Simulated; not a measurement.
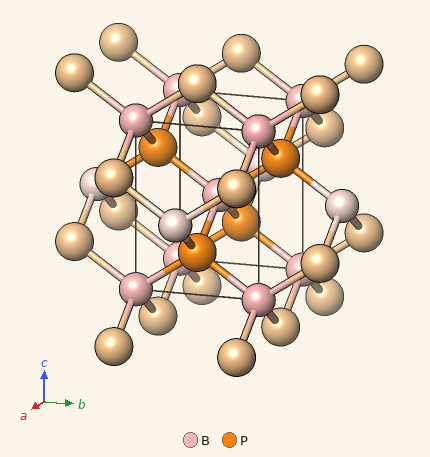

A ball-and-stick rendering, viewed slightly off an axis. The lines enclose the conventional unit cell; boundary atoms appear with their images. Atoms just outside the outline that bond to atoms inside are added, in fainter colours.

BP, space group I-4m2 (No. 119), a = 3.340 Å, b = 3.340 Å, c = 4.460 Å, α = 90.00°, β = 90.00°, γ = 90.00°. The structure was taken from a structure type filled with these elements by a generator (whether the compound takes this form wasn't checked). The cell was then strained or its atoms displaced on purpose. It was the input of a calculation with the program.

This one geometry was computed with an electronic-structure code (DFT, plane waves, PAW) at three levels of theory: PBE, HSE06 and r2SCAN. It was relaxed with r2SCAN and then strained.

### Which level gives the highest pressure at this volume, and what does that say about its equilibrium volume?

Highest: PBE (-8.1 GPa), which points to the largest equilibrium volume. Lowest, with the smallest volume: HSE06 (-10.9 GPa). Levels within 0.5 GPa of each other can't be told apart.

### How does the band gap change with the level of theory?

PBE: a gap of 0.51 eV, indirect; r2SCAN: a gap of 0.64 eV, indirect; HSE06: a gap of 1.34 eV, indirect.

### Collect the results in a table.

| level | cutoff (eV) | k-mesh of the run's cell | gap (eV) | pressure (GPa) |
| --- | --- | --- | --- | --- |
| PBE | 420 | 10×10×10 | 0.51 | -8.1 |
| HSE06 | 420 | 6×6×6 | 1.34 | -10.9 |
| r2SCAN | 500 | 10×10×10 | 0.64 | -9.6 |

Gaps are taken on the k-mesh, the band path or extra points of each run.

Wall-clock times with 2 atoms in the input: PBE single point, 0.5 s; r2SCAN single point, 0.98 s; HSE06 single point, 6.4 s. They ran on 4 threads (processor not recorded). Launch command: `dft run input.yaml --threads 4 --pin off --max-ram 3686MiB --backend cpu --events-out ev --progress --plain --runs-dir out`. The times give a sense of scale, and aren't a controlled comparison. The program was a development build.
